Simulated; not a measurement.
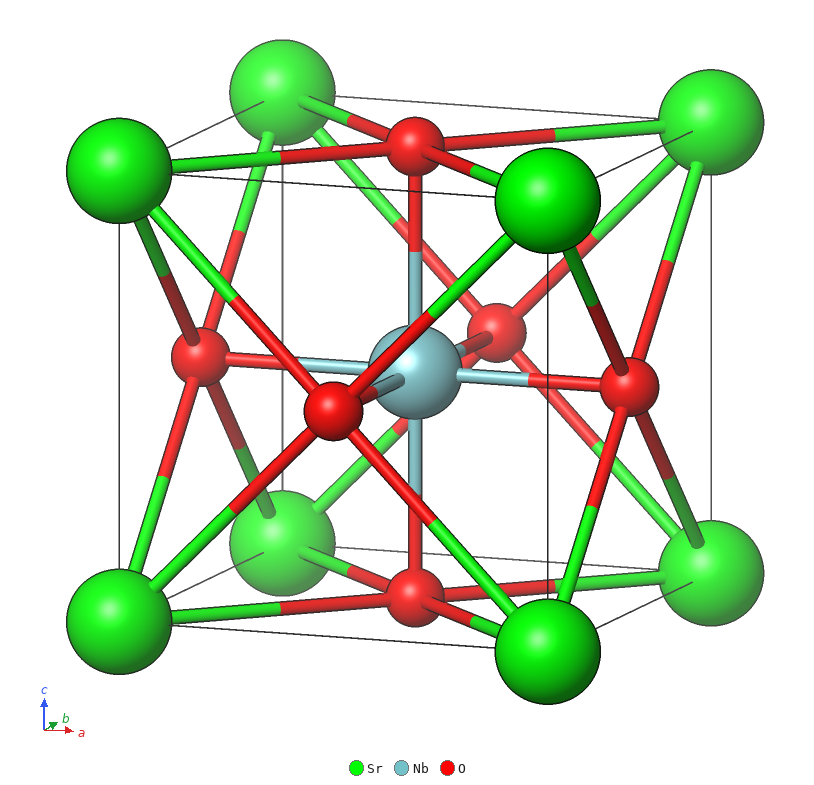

An orthographic ball-and-stick view of the structure, slightly off an axis. Lines trace the edges of the conventional unit cell.

SrNbO₃, cubic perovskite, space group Pm-3m (No. 221), a = 4.062 Å, b = 4.062 Å, c = 4.062 Å, α = 90.00°, β = 90.00°, γ = 90.00°. It goes back to a structure type filled with these elements by a generator (whether the compound takes this form wasn't checked). Earlier steps of the study may have refined or changed the cell and positions. It was the input of a calculation with the program.

This one geometry was computed with an electronic-structure code (DFT, plane waves, PAW) at three levels of theory: r2SCAN, PBE and PBEsol.

### Which level gives the highest pressure at this volume, and what does that say about its equilibrium volume?

Highest: PBE (0.0 GPa), which points to the largest equilibrium volume. Lowest, with the smallest volume: PBEsol (-5.7 GPa). Levels within 0.5 GPa of each other can't be told apart.

### How does the band gap change with the level of theory?

All levels give a metal.

### Collect the results in a table.

| level | cutoff (eV) | k-mesh of the run's cell | gap (eV) | pressure (GPa) |
| --- | --- | --- | --- | --- |
| r2SCAN | 500 | 10×10×10 | metal | -3.3 |
| PBE | 420 | 10×10×10 | metal | 0.0 |
| PBEsol | 420 | 10×10×10 | metal | -5.7 |

Gaps are taken on the k-mesh or band path of each run.

Wall-clock times with 5 atoms in the input: PBEsol single point, 61 s; PBE single point, 76 s; r2SCAN single point, 80 s. They ran on one thread of Intel Xeon at 2.7 GHz. Launch command: `dft run input.yaml --threads 1 --pin off --max-ram 2560MiB --backend cpu --events-out ev --progress --plain --runs-dir out`. Each time covers all that its run computed. The hosts were shared, so the times are rough. The program was a development build.
